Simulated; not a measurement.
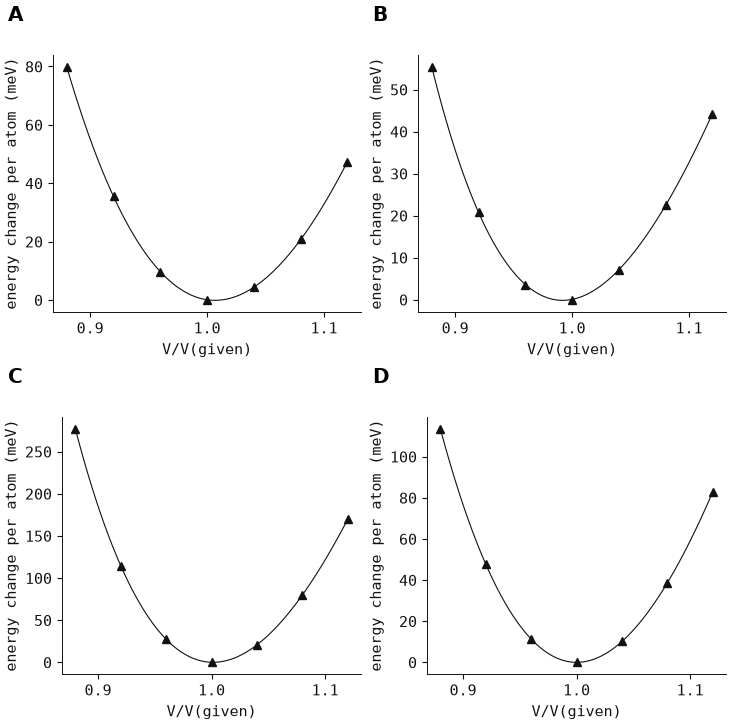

Each panel shows the energy change per atom against V/V(given) for one of these solids: Ga, Fm-3m (No. 225), 17.9 Å³/atom; Os, Pm-3m (No. 221), 16.4 Å³/atom; P, Fm-3m (No. 225), 14.6 Å³/atom; Zr, P6_3/mmc (No. 194), 23.6 Å³/atom.

Calculation: plane-wave DFT, scalar-relativistic PAW made under PBE with cores redone for the functional, no dispersion; the given relaxed cell is scaled uniformly, energy at zero smearing counts from the unscaled cell, pressure at the given Fermi-Dirac smearing is positive in compression. Level: r2SCAN, no spin polarisation.

Match the panels to the solids.

Answer. A is P (energy change per atom from 0.00 meV to 79.86 meV, V0 14.74 Å³/atom, B0 93.4 GPa); B is Ga (energy change per atom from 0.00 meV to 55.38 meV, V0 17.78 Å³/atom, B0 61.6 GPa); C is Os (energy change per atom from 0 meV to 277 meV, V0 16.4 Å³/atom, B0 291 GPa); D is Zr (energy change per atom from 0 meV to 114 meV, V0 23.58 Å³/atom, B0 91 GPa).

Timing: 28 timed runs behind this (r2SCAN equation of state) took 3.3 to 38 s of wall time each (median 6 s), on one thread of Intel Xeon Platinum 8259CL (Skylake/Cascade Lake). The hosts were shared, and the program was a development build.
